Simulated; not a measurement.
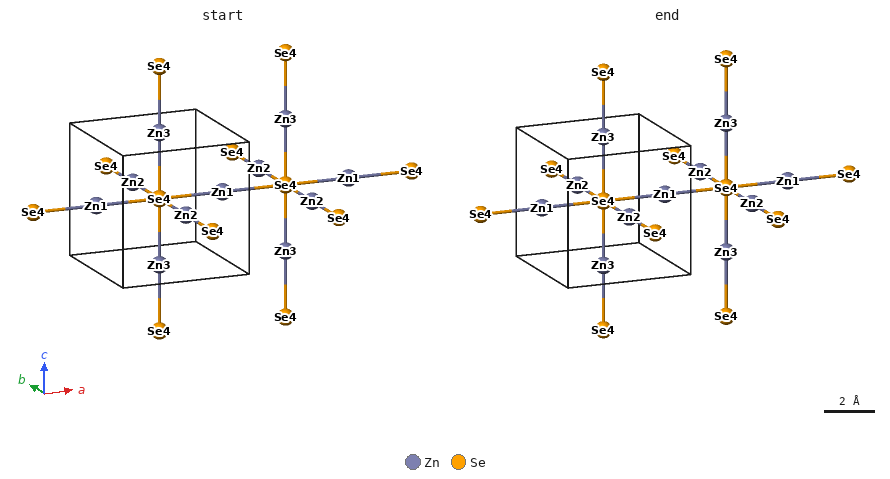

The structure of a crystal of Zn3Se (a generated structure, set up in Pm-3m) before (left) and after (right) a relaxation, at one scale.

A ball-and-stick model of the cell of the calculation, repeated 2 × 1 × 1 with one cell outlined, seen slightly off an axis.

Method: DFT PBE, scalar-relativistic, plane waves, PAW.

Input
```yaml
crystal:
  lattice:
    - [5.5663762855, 0.0, 0.0]
    - [0.0, 5.5663762855, 0.0]
    - [0.0, 0.0, 5.5663762855]
  atoms:
    - { symbol: Zn, position: [0.0, 0.5, 0.5] }
    - { symbol: Zn, position: [0.5, 0.0, 0.5] }
    - { symbol: Zn, position: [0.5, 0.5, 0.0] }
    - { symbol: Se, position: [0.5, 0.5, 0.5] }
basis:
  ecutwfc: 420
kpoints:
  mp_grid: { grid: [8, 8, 8] }
hamiltonian:
  xc: pbe
scf:
  occupations: { method: gaussian, width: 0.1 }
output:
  forces: true
  stress: true
  eigenvalues: true
  write_density: true
  write_potential: true
  elf: true
  volumetric_format: npy
relax:
  adjacent_minimum: "off"
  f_tol: 0.01
  max_steps: 80
  cell: { stress_tol: 0.05 }
```

Command:
```bash
dft run input.yaml --threads 1 --pin off --max-ram 2560MiB --backend cpu --events-out ev --progress --plain --runs-dir out
```

### Describe what moved and what it gained.

No atom moves by more than 0.005 Å relative to the cell. The volume changes by −7.7 %, with a = b = c 5.566 → 5.420 Å (−2.6 %). Among the contacts that change: Zn1–Se4 2.783 → 2.710 Å. The space group stays Pm-3m (No. 221). After 2 accepted moves (4 points after the start) the energy has fallen by 10.1 meV per atom. All forces vanish by symmetry, so only the cell relaxes. Pressure: −0.80 GPa at the start and 0.00 GPa at the end. The line search rejected the trial step at point 2 of the run, counted from 0. The SCF was repeated once at an unchanged geometry on a basis and grid sized afresh for the cell, which shifted the energy by 0.5 meV per atom at most. The run took 71 s on 1 thread of Arm Neoverse V2 (shared host), peak memory 0.49 GiB.
